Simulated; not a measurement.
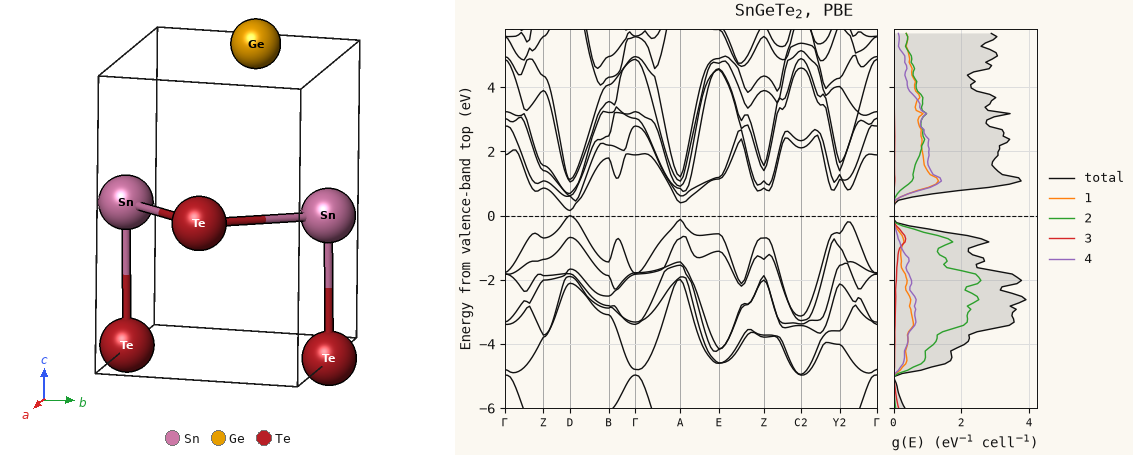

Band structure and density of states, beside the structure. Energies are counted from the top of the valence band. The path runs straight from each named point to the next. The partial curves are projected on Löwdin-orthogonalised atomic shells.

System: SnGeTe₂, space group Pm, 4 atoms in the cell; a = 4.54 Å, b = 4.37 Å, c = 6.32 Å, α = 90.00°, β = 92.31°, γ = 90.00°.

Method: DFT PBE, scalar-relativistic, plane waves, PAW, no spin polarisation, 8×8×6 k mesh, 420 eV cutoff.

**The numbered curves are projections. Which is which? The candidates: Ge 4p, Sn 5p, Sn 5s, Te 5p.**

1 is Sn 5p; 2 is Te 5p; 3 is Sn 5s; 4 is Ge 4p.

**Is there a gap? Give its size, its kind and where the band edges lie.**

A semiconductor. The gap along this path is 0.16 eV and direct: both edges lie at D.

The structure is an invented one, so it need not be a known or stable phase. Spin-orbit coupling is left out, which matters for Te.

Run time: the PBE single point behind this (4 atoms in its input) took 1.9 min of wall time on one thread of Intel Xeon 6975P-C (Granite Rapids), with a peak memory of 1.1 GiB. The host was shared with other jobs. The program was a development build.
